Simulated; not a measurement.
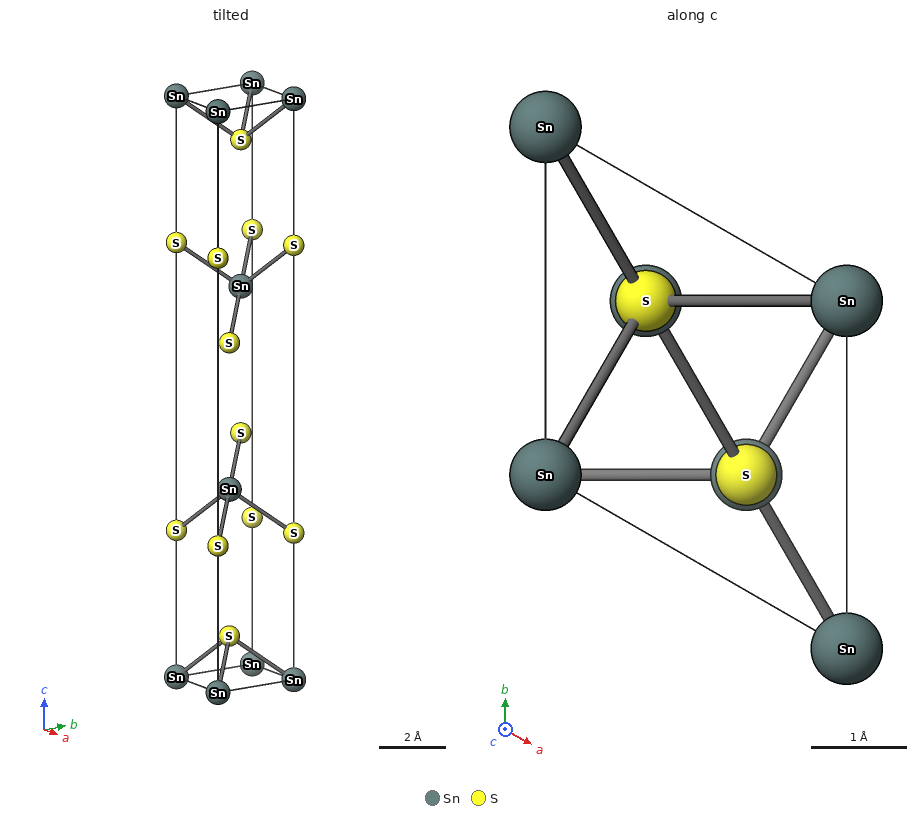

The crystal in a ball-and-stick representation, seen slightly off an axis and along the c axis. Thin lines show the conventional unit cell, with boundary atoms drawn in all their periodic places.

SnS₂, space group R-3m (No. 166), a = 3.66 Å, b = 3.66 Å, c = 18.05 Å, α = 90.00°, β = 90.00°, γ = 120.00°.

The calculation used DFT, PBE, plane waves, PAW, with plane-wave cutoff 420 eV, k-points about 0.34 Å⁻¹ apart, no spin polarisation.

Predict the gap.

A semiconductor at this level, with a gap of 1.10 eV, indirect; the smallest direct gap is 1.30 eV.

What is the computed pressure?

The computed pressure is 3.1 GPa (compressed: it would expand).

Starting structure: a structure type filled with these elements by a generator (whether the compound takes this form wasn't checked). Earlier steps of the study may have refined or changed the cell and positions. It went into a calculation with the program.

The PBE single point behind this (3 atoms in its input) took 0.6 s (wall time) on 4 threads (processor not recorded). Command: `dft run input.yaml --threads 4 --pin off --max-ram 3686MiB --backend cpu --events-out ev --progress --plain --runs-dir out`. The program was a development build.
